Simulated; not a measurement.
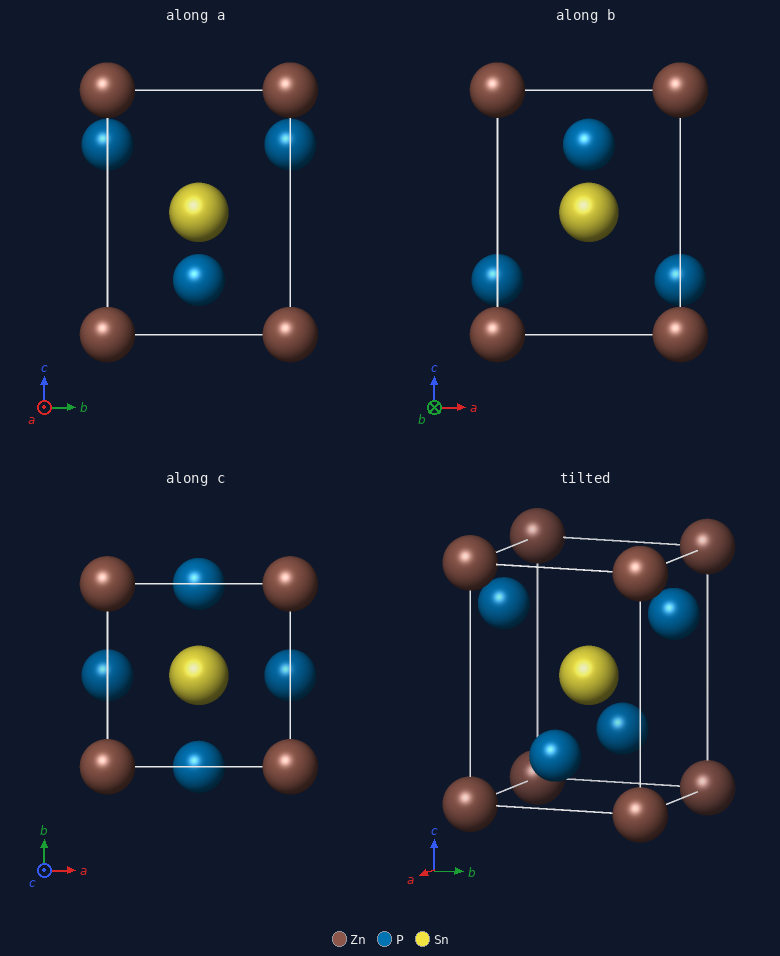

Spheres-only drawing of the structure, looking along the a axis, along the b axis, along the c axis and slightly off an axis. Atoms at the boundary of the conventional unit cell (the box) are drawn once for each face, edge or corner they touch.

Lattice parameters: a = 4.005 Å, b = 4.005 Å, c = 5.355 Å, α = 90.00°, β = 90.00°, γ = 90.00°. Put a along x and b in the xy plane.

Question: Express the structure as a POSCAR file, with free fractional coordinates to two decimals.

Answer:
```
Zn P Sn
1.0
     4.005    0.000    0.000
     0.000    4.005    0.000
     0.000    0.000    5.355
Zn P Sn
1 2 1
Direct
  0.00 0.00 0.00
  0.00 0.50 0.22
  0.50 0.00 0.78
  0.50 0.50 0.50
```

Provenance: a structure type filled with these elements by a generator (whether the compound takes this form wasn't checked). The cell was then strained or its atoms displaced on purpose. The program was used for an electronic-structure calculation on it.

At this level of theory the cell isn't at rest (compressed, at 4 GPa), so its distances can differ from those at equilibrium, the more so the softer the solid.

Cost: the r2SCAN single point behind this (4 atoms in its input) took 5.1 s on 4 threads (processor not recorded). The program was a development build.
